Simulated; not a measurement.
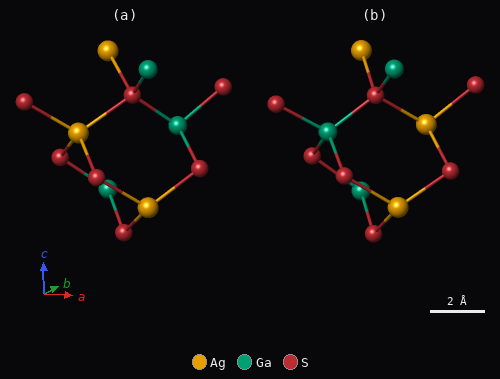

Left: perfect GaAgS2. Right: the same region with a pair of point defects, after relaxing the atoms in a supercell of 64 sites. Style: ball-and-stick. Shown: the atoms within 4.6 Å of one point, in a slice 5.0 Å thick across the line of sight, slightly off an axis.

These are results of DFT, PBEsol, PAW, plane waves, not measurements. (plane-wave cutoff 420 eV; k-point mesh 1 × 1 × 1; mesh shifted by (0.25, 0.25, 0.25); no spin polarisation) Fermi-Dirac smearing of 0.01 eV. The axes drawn are those of the host's conventional cell.

Q: Which defect is it?

A: A gallium atom is replaced by silver and a silver atom is replaced by gallium, the two sites 4.0 Å apart.

The charge state of the cell is 0.

Q: How does the lattice respond?

A: In the host the Ga atom has 4 S at 2.29 Å; the Ag atom ends with 4 S at 2.42 to 2.48 Å. In the host the Ag atom has 4 S at 2.50 Å; the Ga atom ends with 4 S at 2.26 to 2.37 Å. Of the host's atoms, a sulfur atom moves furthest from its site, by 0.28 Å. The Ag atom itself moves about 0.07 Å from where it was put, the exact value depending on how a shift of the host is counted. The Ga atom itself moves about 0.05 Å from where it was put, the exact value depending on how a shift of the host is counted.

Cost: the PBEsol relaxation behind this (64 atoms in its input) needed 19 s (wall time) on one NVIDIA GB300 GPU, with 8 threads of Arm Neoverse V2. The command was `dft run in.yaml --threads 8 --pin off --max-ram 118750MiB --runs-dir r --events-out ev --progress --plain --backend cuda --devices 0,`. The machine was shared, and the program was a development build.
